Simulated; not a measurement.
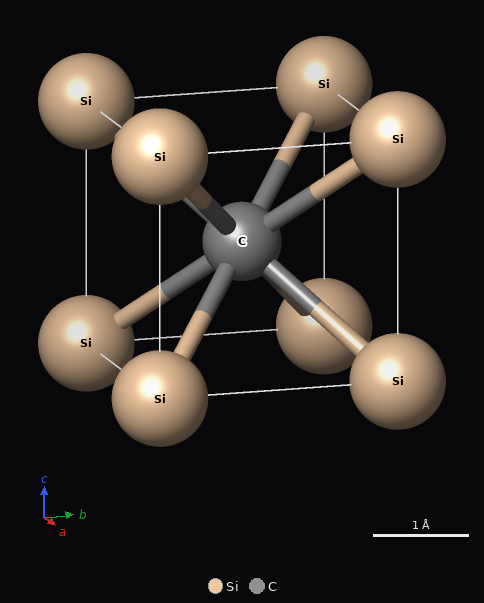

Phonons of solid SiC (a generated structure) at a fixed volume, at the zone centre. A ball-and-stick model of the cell of the calculation, seen slightly off an axis.

These are results of an electronic-structure code, DFT LDA, scalar-relativistic, plane waves, PAW, not measurements.

Input file:
```yaml
crystal:
  lattice:
    - [2.6189, 0.0, 0.0]
    - [0.0, 2.6189, 0.0]
    - [0.0, 0.0, 2.6189]
  atoms:
    - { symbol: Si, position: [0.0, 0.0, 0.0] }
    - { symbol: C, position: [0.5, 0.5, 0.5] }
basis:
  ecutwfc: 420
kpoints:
  mp_grid: { grid: [16, 16, 16] }
hamiltonian:
  xc: lda
scf:
  occupations: { method: fermi_dirac, width: 0.15 }
output:
  eigenvalues: true
phonons:
  method: dfpt
  eigenvectors: true
```

Run as
```bash
dft run input.yaml --threads 1 --pin off --max-ram 1228MiB --backend cpu --events-out ev --progress --plain --runs-dir out
```

The frequencies depend somewhat on the k-mesh and the smearing.

**List the optical modes.**

The calculation's cell holds 2 atoms, so there are 3 optical modes, in 1 level. The optical modes span T₁u. One level is unstable (imaginary frequency).

```csv
level,symmetry,frequency (cm⁻¹),activity
1,T₁u,356i,infrared-active
```

In this calculation the crystal has no gap, so free carriers would screen its infrared response.

The modes drawn as arrows (one member of each degenerate set):

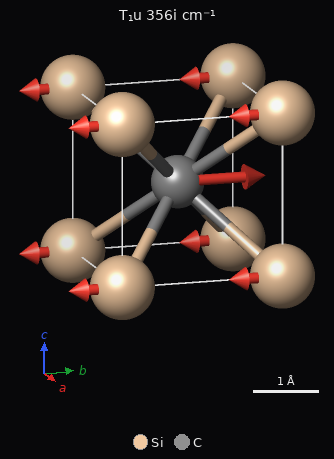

The LDA phonon run behind this took 32 s (wall time) on one thread (processor not recorded). The program was a development build.
